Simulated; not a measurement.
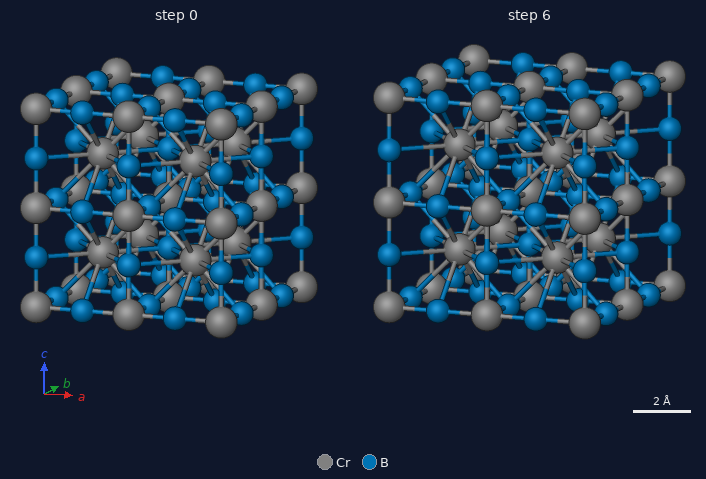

The structure of a crystal of Cr$_{2}$B$_{3}$ (a generated structure, set up in Pm-3m) (coarse preliminary run) before (left) and after (right) a relaxation, at one scale.

Style: ball-and-stick. Shown: the cell of the calculation, repeated 2 × 2 × 2 with one cell outlined, slightly off an axis.

These are results of DFT PBE, scalar-relativistic, plane waves, PAW, not measurements. Settings: plane-wave cutoff 420 eV; k-point mesh 6 × 6 × 6; occupations gaussian; smearing width 0.1 eV; collinear spin; cell and atoms relaxed; force threshold 0.04 eV/Å; at most 70 steps.

Describe what moved and what it gained.

Over 4 accepted moves (6 points after the start) the energy falls by 123 meV per atom. All forces vanish by symmetry, so only the cell relaxes. The pressure goes from 27.10 to −0.02 GPa. The SCF was repeated twice at an unchanged geometry on a basis and grid sized afresh for the cell, which shifted the energy by 4.0 meV per atom at most. No atom moves by more than 0.005 Å relative to the cell. The drawn cell changes as follows: a = b = c 3.600 → 3.804 Å (+5.7 %); the volume changes by +18.0 %. Some distances before and after: B–Cr 2.546 → 2.690 Å, B–Cr 1.800 → 1.902 Å. The space group stays Pm-3m (No. 221).

The PBE cell relaxation behind this (5 atoms in its input) took 72 s (wall time) on one thread of Intel Xeon at 2.5 GHz (Skylake/Cascade Lake), with a peak memory of 0.38 GiB. Launch command: `dft run input.yaml --threads 1 --pin off --max-ram 2560MiB --backend cpu --events-out ev --progress --plain --runs-dir out`. The host was shared, so the time is rough. The program was a development build.
